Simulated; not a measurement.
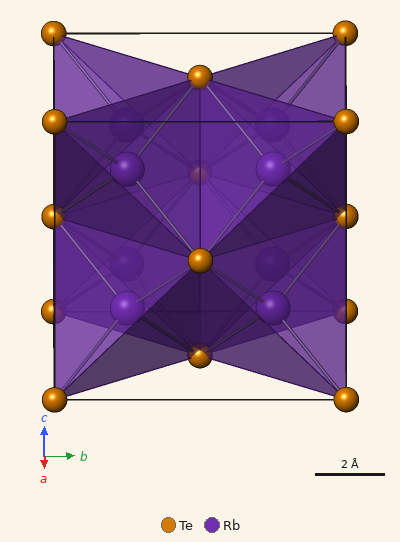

Figure 1. The structure (polyhedral view of the cell 4 times as large as that of the calculation, set on its symmetry axes, seen at an oblique angle; polyhedra are completed across the faces of the cell). An atom can appear more than once, as a periodic image.

**Wannier-function calculation of Rb2Te**

The run: Wannier-function calculation of Rb2Te (Fm-3m, 3 atoms in the cell). Method and program: maximally localised Wannier functions of HSE06 bands, plane waves, PAW, no spin polarisation (unnamed code).

The structure was built on a prototype by a generator. The geometry comes from this level: r2SCAN. It belongs to a series of runs on one base structure; here: anion s p.

Input
```yaml
crystal:
  lattice:
    - [0.0, 4.2761695794, 4.2761695794]
    - [4.2761695794, 0.0, 4.2761695794]
    - [4.2761695794, 4.2761695794, 0.0]
  atoms:
    - { symbol: Te, position: [0.0, 0.0, 0.0] }
    - { symbol: Rb, position: [0.25, 0.25, 0.25] }
    - { symbol: Rb, position: [0.75, 0.75, 0.75] }
kpoints:
  mp_grid: { grid: [4, 4, 4] }
  band_path:
    path:
      - [0.0, 0.0, 0.0]
      - [0.5, 0.0, 0.5]
      - [0.625, 0.25, 0.625]
      - [0.375, 0.375, 0.75]
      - [0.5, 0.5, 0.5]
      - [0.5, 0.25, 0.75]
      - [0.0, 0.5, 0.5]
    npoints: 1
hamiltonian:
  xc: hse06
scf:
  occupations: { method: fixed }
  n_extra_bands: 6
output:
  forces: false
  stress: false
  eigenvalues: true
  wannier:
    kmesh: [4, 4, 4]
    projections: [{ species: Te, l: s, shell: 5 }, { species: Te, l: p, shell: 5 }]
    minimise: true
    write_hr: true
    conv_tol: 1.0e-08
    max_iter: 3000
```

File wannier.win
```
! dft wannier90 interface
! projections by site (counted from 0) and shell: 0 5S, 0 5P
! states of the run's bands (counted from 1): 14-17
! their least projectability: 0.9350
num_bands = 4
num_wann  = 4
num_iter  = 2000
conv_tol = 1e-8
conv_window = 5
guiding_centres = true
write_hr = true

begin unit_cell_cart
Ang
                      0.0             4.2761695794             4.2761695794
             4.2761695794                      0.0             4.2761695794
             4.2761695794             4.2761695794                      0.0
end unit_cell_cart

begin atoms_frac
Te                       0.0                      0.0                      0.0
Rb                      0.25                     0.25                     0.25
Rb                      0.75                     0.75                     0.75
end atoms_frac

mp_grid = 4 4 4
```

Command:
```bash
dft run input.yaml --threads 4 --pin off --max-ram 3686MiB --backend cpu --events-out ev --progress --plain --runs-dir out
```

Output
```
scf.n_extra_bands = 6 over 17 filled bands (N_el = 34.0): the run solves 23 bands
Engine: dft, aarch64-unknown-linux-gnu
Pseudopotentials: kind: paw
Pseudopotential: Te, paw, valence charge 16, recommended cutoff 420 eV (normal), Te.paw
Pseudopotential: Rb, paw, valence charge 9, recommended cutoff 420 eV (normal), Rb.paw
Functional definition: HSE06
  parameter a = 0.25
  parameter omega = 0.11/bohr
  exchange = pbe_x - a*pbe_x_sr(omega) + a*exact_x_sr(omega)
  correlation = pbe_c
davidson cushion auto → on  (no smearing: the cushion is to keep the highest requested band from converging to the state above it; pin scf.eigensolver.cushion to override)
Crystal: 3 atoms, lattice volume = 156.385 Å³
Basis set: ecut = 420 eV, 3119 PW (Γ)
Bands: 23, of which v1, the nominal top of the filled ones, is band 17 counted from 1 (16 counted from 0)
Symmetry: 48 space group operations
Space group: Fm-3m (ITA 225), of the structure as read, at distance tolerance 5.4e-5 Å
k-points: 8 of 64
Non-local potential: Te, projectors of the file, l = 0: 2, l = 1: 2, l = 2: 2, l = 3: 2
Non-local potential: Rb, projectors of the file, l = 0: 3, l = 1: 2, l = 2: 2
PAW form: soft (Blöchl's): semilocal exchange-correlation on the pseudo side does not see the compensation charge
PAW frozen core: Te, regenerated for the run's functional, and the local potential with it (the file was generated under x = pbe(κ = 0.804, μ = 0.2195149727645171), c = pbe(β = 0.06672455060314922))
PAW frozen core: Rb, regenerated for the run's functional, and the local potential with it (the file was generated under x = pbe(κ = 0.804, μ = 0.2195149727645171), c = pbe(β = 0.06672455060314922))
PAW one-centre angular grid: Te, 590 points (default); XC on 64 Gauss nodes
PAW one-centre angular grid: Rb, 110 points (default); XC on 64 Gauss nodes
Initial density: superposition of atomic densities (neutral atoms: chi_scale 0, normalization atom), corrected by the library's trained network
Initial wavefunctions: pseudopotential atomic-orbital guess
Functional: x = pbe(κ = 0.804, μ = 0.2195149727645171), c = pbe(β = 0.06672455060314922), warm-up for x = pbe(κ = 0.804, μ = 0.2195149727645171) + 0.25 (exact − pbe) at short range (hse, ω = 0.20786987370883472 Å⁻¹), c = pbe(β = 0.06672455060314922); HSE06 as pw.x's `hse` composes it (authors' and Libxc's form: `xc: wpbeh`)
SCF iter   1: F=—  HF=-13517.686701 eV  |F-HF|=—  |Δ(HF+E_count)|=         —  Δρ=6.28e-4  dr2=5.94e-4  ethr=1.77e-3  ⟨swp⟩=13.8  Hψ=991  notcnv=0
preconditioner: auto → none  [insulator: Δε(μ)=1.913 eV  Ē_g=12.152 eV  n_scr=26 (ndim 8)  ℏωp=13.3 eV  f_vac=0.188]
SCF iter   2: F=-13517.687888 eV  HF=-13517.687768 eV  |F-HF|=1.19e-4  |Δ(HF+E_count)|=   1.07e-3  Δρ=3.00e-4  dr2=9.39e-5  ethr=1.75e-6  ⟨swp⟩=6.8  Hψ=775  notcnv=0  defer=3
SCF 1 stopped early in 2 iterations: F = -13517.687888 eV  dr2 = 9.39e-5
  greatest PAW one-centre occupation: 0.997 electrons in one spin orbital (limit 2), on the Te atom at site 0 (counted from 0), in its partial waves of l = 2
Initial density: handed on by an earlier stage of this run
Initial wavefunctions: those handed on with the density
Functional: x = pbe(κ = 0.804, μ = 0.2195149727645171) + 0.25 (exact − pbe) at short range (hse, ω = 0.20786987370883472 Å⁻¹), c = pbe(β = 0.06672455060314922); HSE06 as pw.x's `hse` composes it (authors' and Libxc's form: `xc: wpbeh`)
Exchange kernel: α = 0.2500, screened, ω = 0.2079 Å⁻¹, Wigner–Seitz truncation, v(0) = 1046.6665 eV·Å³, q-mesh 4×4×4, nearest image of the exchange supercell L = 24.19 Å, pair-density grid 24×24×24, without the augmentation charges, whose exchange is taken in its separable form by FFT convolution over the k-point mesh (sized by the pseudopotential files, 36×36×36 at the most), smooth part of the exact exchange by density-matrix convolution
Frozen-core exchange: fock
SCF iter   1: F=—  HF=-13527.321896 eV  |F-HF|=—  |Δ(HF+E_count)|=         —  Δρ=1.71e-3  dr2=7.85e-3  ethr=2.76e-6  ⟨swp⟩=8.0  Hψ=971  notcnv=0
preconditioner: auto → none  [insulator: Δε(μ)=2.670 eV  Ē_g=13.613 eV  n_scr=26 (ndim 8)  ℏωp=13.3 eV  f_vac=0.188]
SCF iter   2: F=—  HF=-13527.320019 eV  |F-HF|=—  |Δ(HF+E_count)|=   1.88e-3  Δρ=8.13e-4  dr2=9.94e-4  ethr=2.76e-6  ⟨swp⟩=4.2  Hψ=615  notcnv=0
SCF iter   3: F=—  HF=-13527.323492 eV  |F-HF|=—  |Δ(HF+E_count)|=   3.47e-3  Δρ=5.26e-4  dr2=3.48e-4  ethr=1.95e-6  ⟨swp⟩=4.0  Hψ=604  notcnv=0
SCF iter   4: F=—  HF=-13527.323480 eV  |F-HF|=—  |Δ(HF+E_count)|=   1.21e-5  Δρ=1.95e-4  dr2=5.44e-5  ethr=9.88e-7  ⟨swp⟩=3.0  Hψ=433  notcnv=0
iter 5 solved again at ethr=3.52e-10 eV; its pass at ethr=1.25e-7 eV (dr2=1.20e-7 eV) is discarded
SCF iter   5: F=—  HF=-13527.323484 eV  |F-HF|=—  |Δ(HF+E_count)|=   3.79e-6  Δρ=1.10e-5  dr2=6.00e-6  ethr=3.52e-10  ⟨swp⟩=5.4  Hψ=1163  notcnv=0
SCF iter   6: F=—  HF=-13527.323538 eV  |F-HF|=—  |Δ(HF+E_count)|=   5.38e-5  Δρ=2.73e-5  dr2=4.03e-6  ethr=3.52e-10  ⟨swp⟩=6.5  Hψ=833  notcnv=0
SCF iter   7: F=-13527.323537 eV  HF=-13527.323537 eV  |F-HF|=8.00e-9  |Δ(HF+E_count)|=   1.28e-6  Δρ=3.40e-6  dr2=1.11e-7  ethr=3.52e-10  ⟨swp⟩=5.5  Hψ=694  notcnv=0
SCF 2 stopped early in 7 iterations: F = -13527.323537 eV  dr2 = 1.11e-7
  greatest PAW one-centre occupation: 0.998 electrons in one spin orbital (limit 2), on the Te atom at site 0 (counted from 0), in its partial waves of l = 2
hybrid outer 1: dexx = +3.979e-3 eV, tail = 4.42e-5 eV
Exchange kernel: α = 0.2500, screened, ω = 0.2079 Å⁻¹, Wigner–Seitz truncation, v(0) = 1046.6665 eV·Å³, q-mesh 4×4×4, nearest image of the exchange supercell L = 24.19 Å, pair-density grid 24×24×24, without the augmentation charges, whose exchange is taken in its separable form by FFT convolution over the k-point mesh (sized by the pseudopotential files, 36×36×36 at the most), smooth part of the exact exchange by density-matrix convolution
Frozen-core exchange: fock
SCF iter   1: F=—  HF=-13527.323602 eV  |F-HF|=—  |Δ(HF+E_count)|=         —  Δρ=1.75e-5  dr2=1.61e-6  ethr=6.50e-7  ⟨swp⟩=2.4  Hψ=411  notcnv=0
preconditioner: auto → none  [insulator: Δε(μ)=2.662 eV  Ē_g=13.622 eV  n_scr=26 (ndim 8)  ℏωp=13.3 eV  f_vac=0.195]
iter 2 solved again at ethr=1.04e-10 eV; its pass at ethr=3.62e-9 eV (dr2=3.53e-8 eV) is discarded
SCF iter   2: F=-13527.323601 eV  HF=-13527.323601 eV  |F-HF|=1.92e-8  |Δ(HF+E_count)|=   3.79e-7  Δρ=5.52e-6  dr2=5.20e-8  ethr=1.04e-10  ⟨swp⟩=3.4  Hψ=1008  notcnv=0
SCF 3 converged in 2 iterations: F = -13527.323601 eV  dr2 = 5.20e-8
```

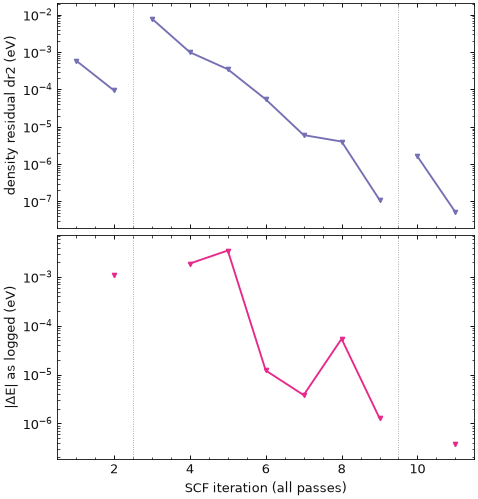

Figure 2. Convergence of the self-consistent field: density residual dr2 and size of the energy change against the SCF iteration. The run starts with a semilocal functional; after that each stretch between dotted lines is one SCF of the hybrid functional between two exact rebuilds of the exchange operator by the outer loop. Early passes are stopped at a loose threshold. The passes take 2, 7 and 2 iterations.

```
hybrid outer 2: dexx = +1.018e-7 eV, tail = 1.08e-7 eV, Δε = 8.42e-4 eV (about 1.26e-4 eV left of the loop's levels)
NSCF: frozen V_eff on 7 k-points
NSCF: frozen V_eff on 11 k-points
the Wannier pass solved 11 of the 64 points of its mesh, and has the states at the others by symmetry: states obtained by the crystal's operations at points that were solved too leave a residual of 1.45e-13 eV (read by the count's bands and the next), within 6.67e-6 eV
hybrid SCF converged: 2 outer / 9 inner (+2 warm-up), last move |dexx| = 1.02e-7 eV, tail = 1.08e-7 eV
Stability not checked: this state was not tested for a lower state beside it, because the functional holds exact exchange (a hybrid, or Hartree-Fock), whose exchange loop this test does not read (fock_operator; see scf.lower_state_search)
Free energy (F): -13527.323601 eV
Frozen-core exchange: fock
Harris-Foulkes:  -13527.323602 eV  (|F-HF|=1.92e-8)
Internal energy: -13527.323601 eV  (E = F + TS)
E sigma→0 (E₀):  -13527.323601 eV
Fermi energy:    2.275589 eV
--- Per-component energies (eV) ---
  E_band       = -557.296272
  E_kinetic    = 566.511712
  E_local      = -3100.505139  (includes V_loc(G=0)·N_el)
  E_nonlocal   = 33.985795
  E_hartree    = 1419.628659
  E_xc         = -310.852334
  E_vxc        = -303.623638  (∫ρ·V_xc dr)
  E_exx        = -85.003362  (= α·E_x^exact, valence–valence)
  E_paw        = -9899.296123  (= ΣΔE_a)
  E_vpaw       = -422.907936  (= ΣTr[D̂ρ^β])
  E_aug_tail   = -0.000204  (compensation charges beyond the density's cutoff)
  E_ewald      = -2150.873692
  E_core_change = -0.918914  (= ΣΔE_core)
  E_smearing   = -0.000000  (= −TS)
  E_closure    = -0.000000  (closes the sum)
  Σ components = -13527.323601   (vs F -13527.323601, Δ=-1.82e-12)
--- Band table (eV; the first three rows and the last of 8) ---
  k-point 0: bands = ["-34.1218", "-34.1218", "-34.1218", "-34.1184", "-34.1184", "-26.2010", "-26.1614", "-9.2186", "-9.2186", "-9.2186", "-9.0402", "-9.0402", "-9.0402", "-7.0135", "2.0805", "2.0805", "2.0805", "4.9370", "7.5520", "7.5520", "9.5826", "9.5826", "9.5826"]
  k-point 1: bands = ["-34.1218", "-34.1218", "-34.1218", "-34.1184", "-34.1184", "-26.1950", "-26.1669", "-9.2211", "-9.1961", "-9.1961", "-9.1181", "-9.0694", "-9.0694", "-6.8974", "1.8224", "2.1403", "2.1403", "5.8773", "7.6328", "7.6328", "8.4661", "9.0483", "9.5528"]
  k-point 2: bands = ["-34.1218", "-34.1218", "-34.1218", "-34.1184", "-34.1184", "-26.1808", "-26.1807", "-9.2599", "-9.1500", "-9.1432", "-9.1432", "-9.1291", "-9.1291", "-6.7927", "1.6828", "2.2012", "2.2012", "6.8933", "7.1852", "7.8110", "7.8110", "9.4459", "9.4459"]
  k-point 7: bands = ["-34.1219", "-34.1218", "-34.1218", "-34.1184", "-34.1184", "-26.1805", "-26.1805", "-9.4103", "-9.2893", "-9.1432", "-9.1432", "-8.9990", "-8.9972", "-6.7413", "1.8771", "1.8771", "2.2663", "6.1897", "7.7289", "7.7289", "8.5311", "9.2463", "9.2463"]
Wannier search: line search 1 of at most 3000: gauge-dependent spread (as the search counts it) 2.9902099 Å², largest recent change 3.4e-3 Å² and fall left 3.3e-7 Å² against conv_tol 1.0e-8 Å², 0 stops escaped
```

File wannier.spreads.toml
```
omega_i_ang2 = 8.760936574432833
omega_d_ang2 = 0.0004929993828717507
omega_od_ang2 = 1.5192787623113695
omega_total_ang2 = 10.280708336127073
least_projectability = 0.9349568598270507
b_vectors_match_mmn = true
n_iter = 31
converged = true
rejected_fitted_steps = 0

[[wannier]]
r = [-0.3691355476828061, 0.3691355502463475, 0.36913544737416115]
spread = 2.57017707974276

[[wannier]]
r = [0.3691355379386167, 0.3691354774294278, -0.3691355290127528]
spread = 2.5701770813794425

[[wannier]]
r = [-0.3691354801273159, -0.36913556046810836, -0.369135499136209]
spread = 2.570177086678738

[[wannier]]
r = [0.3691354902386913, -0.3691354676208488, 0.3691355805665089]
spread = 2.5701770883260533

[[curvature_check]]
after_line_search = 7
omega_tilde_before_ang2 = 2.99020953898478
krylov_steps = 25
lowest_ritz_value_ang2 = -3.813512404838264
residual_ang2 = 2.638754550050245e-9
settled = true
first_negative_step = 2
curvature_along_ang2 = -0.625562118265377
angle_rad = 1.5707963267948966
omega_tilde_after_ang2 = 2.169800514662852
outcome = "escaped"

[[curvature_check]]
after_line_search = 31
omega_tilde_before_ang2 = 1.5197717616942412
krylov_steps = 14
lowest_ritz_value_ang2 = 0.05180007592550756
residual_ang2 = 5.393049267403318e-10
settled = true
outcome = "no-negative-curvature"
```

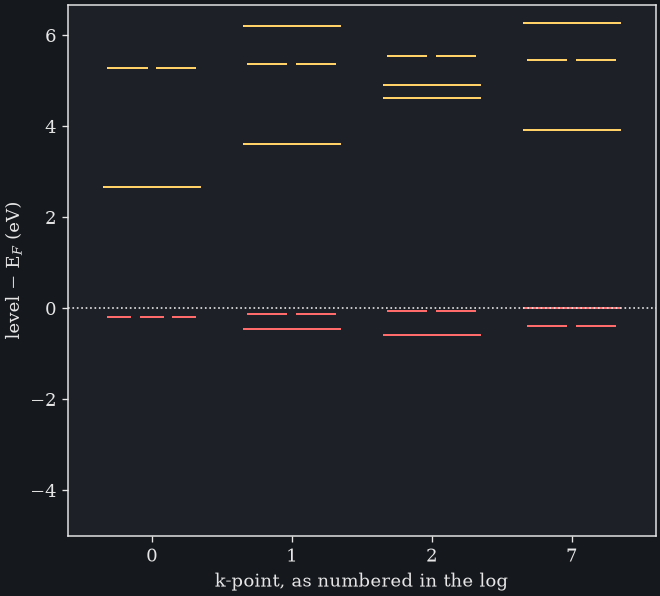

Figure 3. Kohn–Sham levels near the Fermi level (dotted) at the few k-points that the log prints; levels within 0.02 eV of each other stand side by side. Among these points the highest filled and lowest empty levels are 2.67 eV apart, which is the gap on the mesh.

Key numbers

- outcome: converged
- space group (tolerance 0.01 Å): Fm-3m (225)
- electrons treated: 34
- free energy: −13527.3236 eV
- total spread of the Wannier functions: 10.281 Å²
- Fermi energy: 2.276 eV
- gap on the k-point mesh: 2.66 eV
- hardware: 4 threads of Arm Neoverse V1, 24 GiB of memory available, shared host
- wall time: 76 s (CPU time 4.7 min)
- peak memory: 2 GiB
